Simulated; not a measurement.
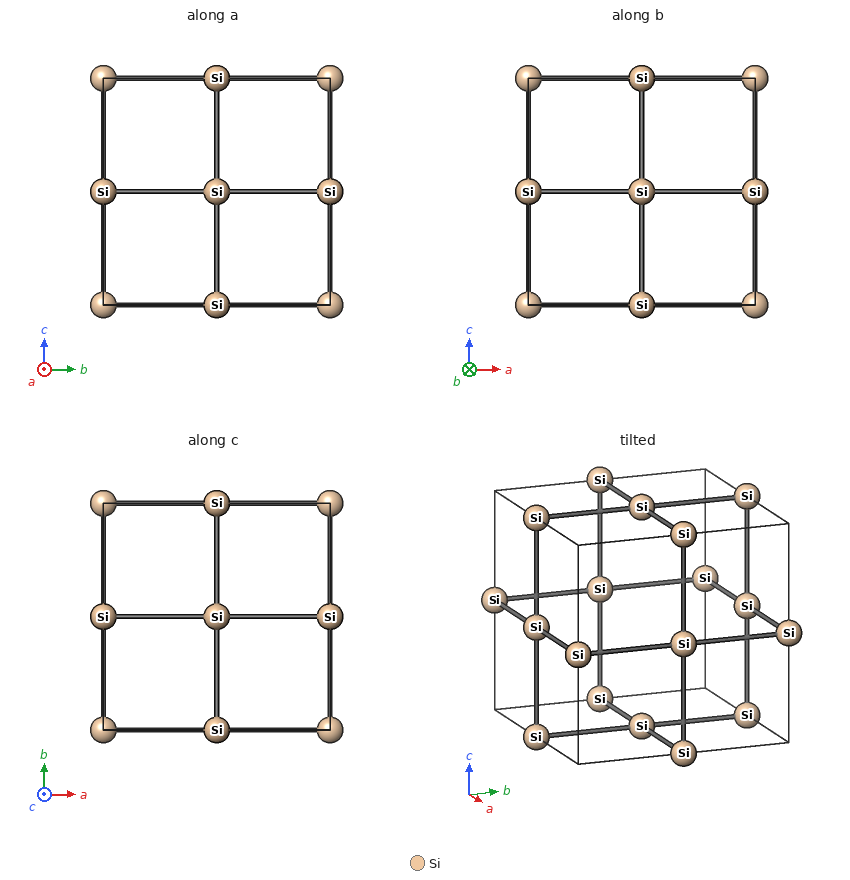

Drawn in the ball-and-stick manner and seen along the a axis, along the b axis, along the c axis and slightly off an axis. The edges of the conventional unit cell are marked.

Lattice parameters: a = 4.823 Å, b = 4.823 Å, c = 4.823 Å, α = 90.00°, β = 90.00°, γ = 90.00°.

Put the structure into a table of Wyckoff sites.

Space group Im-3m (No. 229).
```csv
atom,site,x,y,z
Si,6b,0.0000,0.5000,0.0000
```

The cell started as a structure type filled with this element by a generator (whether the element takes this form wasn't checked). The structure drawn was relaxed with the program, DFT PBE, scalar-relativistic, plane waves, PAW.

The PBE cell relaxation behind this (3 atoms in its input) needed 11 s of wall time on one thread of Arm Neoverse V2, with a peak memory of 0.35 GiB. The host was shared, so the time is rough. The program was a development build.
